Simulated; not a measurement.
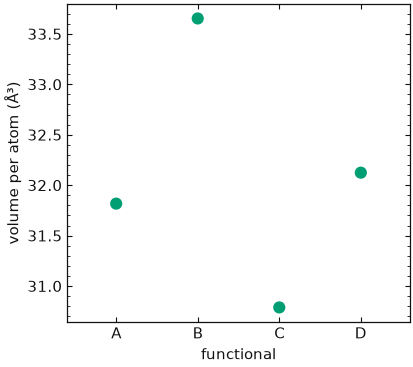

The picture above shows the volume per atom by functional for GaBi. The labels are replaced by letters. In alphabetical order the cases are: LDA; PBE; PBEsol; r2SCAN.

Calculation: relaxed lattice of one prototype by several density functionals, zero stress, symmetry kept, spin-unpolarised plane waves. All runs: no spin-orbit coupling.

- prototype: zincblende
- atoms in cell: 2
- periodic directions: 3

**Which letter stands for which functional?**

A: PBEsol (31.8 Å³); B: PBE (33.7 Å³); C: LDA (30.8 Å³); D: r2SCAN (32.1 Å³).

Run times: 4 timed runs behind this (inputs of 2 atoms) needed 4.8 to 15 s of wall time each, on 2 threads of Arm Neoverse V1. The hosts were shared, so the times are rough. The program was a development build.
